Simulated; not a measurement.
# GaAs: what the fields show

The calculation's input:

```
crystal:
  lattice:
    - [3.9943924414, -0.0421408403, 0.0]
    - [-2.0336912589, 3.4803157471, 0.0]
    - [0.0, 0.0, 6.5845663313]
  atoms:
    - { symbol: Ga, position: [0.3324583, 0.6666242762, 0.0005652432] }
    - { symbol: Ga, position: [0.6675417, 0.3333757238, 0.5005652432] }
    - { symbol: As, position: [0.3379433449, 0.6668194641, 0.3744347568] }
    - { symbol: As, position: [0.6620566551, 0.3331805359, 0.8744347568] }
kpoints:
  mp_grid: { grid: [12, 12, 4] }
  band_path:
    path:
      - [0.0, 0.0, 0.0]
      - [0.5, 0.0, 0.0]
      - [0.3333333333, 0.3333333333, 0.0]
      - [0.0, 0.0, 0.5]
      - [0.5, 0.0, 0.5]
      - [0.3333333333, 0.3333333333, 0.5]
    npoints: 1
hamiltonian:
  xc: pbe
scf:
  occupations: { method: fermi_dirac, width: 0.02 }
  n_extra_bands: 5
output:
  forces: true
  stress: true
  eigenvalues: true
  write_density: true
  write_potential: true
  elf: true
  volumetric_format: npy
```

Launched as:

```sh
dft run input.yaml --threads 4 --pin off --max-ram 3686MiB --backend cpu --events-out ev --progress --plain --runs-dir out
```

Below, planes, directions and counts refer to the conventional cell (a = 3.96 Å, b = 6.58 Å, c = 3.99 Å, α = 90.00°, β = 119.09°, γ = 90.00°).

Space group P2₁; started from the wurtzite prototype, which need not be the ambient phase; changed on purpose from its base cell (shear xy strain -2.1%); computed pressure about 3 GPa in this cell.

All numbers below come from DFT, PBE, plane waves, PAW.

Core electrons are frozen (PAW), and the valence fields are smoothed inside the atomic spheres.

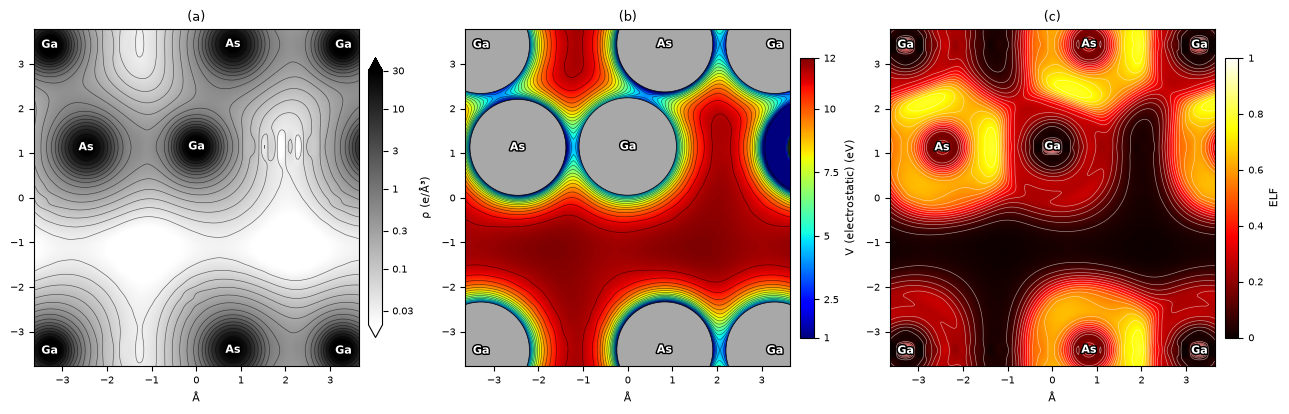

Figure 1. (a) valence pseudo-density; (b) electrostatic potential (local pseudopotential plus Hartree) felt by an electron; (c) ELF on the (101) plane of the conventional cell. Grey discs cover the atomic cores in the potential map.

### Read the bonding off the picture.

The section cuts through Ga and As sites.
Ga–As (2.44 Å): ρ at the midpoint is about 0.5 e/Å³; the ELF peaks at about 0.80 between the atoms: a covalent bond.
Between the atoms the lowest density in this plane is 0.005 e/Å³.
The features right at Ga lie inside the PAW spheres, where the map follows smoothed inner orbitals and isn't to be read closely.
Outside the cores the potential energy rises away from the atoms and is highest about 2.4 Å from the nearest atoms; its zero is arbitrary.

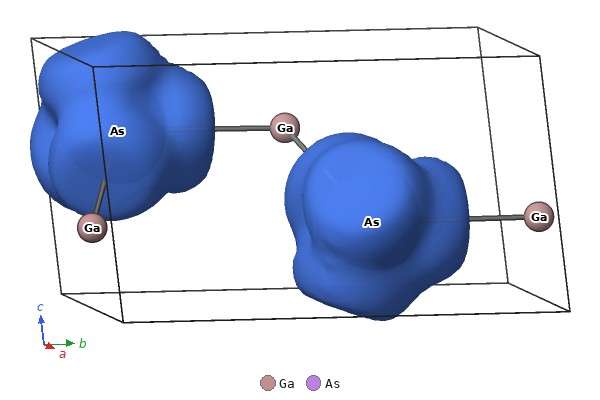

Figure 2. Isosurface of the electron localisation function at 0.6 (blue), seen slightly off an axis. Only the valence region is drawn (cores and ρ < 0.01 e/Å³ removed). Sticks mark near contacts.

### What do the ELF domains correspond to?

The ELF exceeds this value in two regions on As in which the atom's valence shell and bonds are merged, counted in one cell of 4 atoms. Regions shared between cells count once.

### Does the calculation make it a metal, or give it a gap?

It is gapped, with a Kohn–Sham gap of 0.40 eV at the computed k-points (the band edges may lie off the mesh, which would make the gap smaller).

Cost: the PBE single point behind this (4 atoms in its input) needed 22 s of wall time on 4 threads (processor not recorded). The program was a development build.
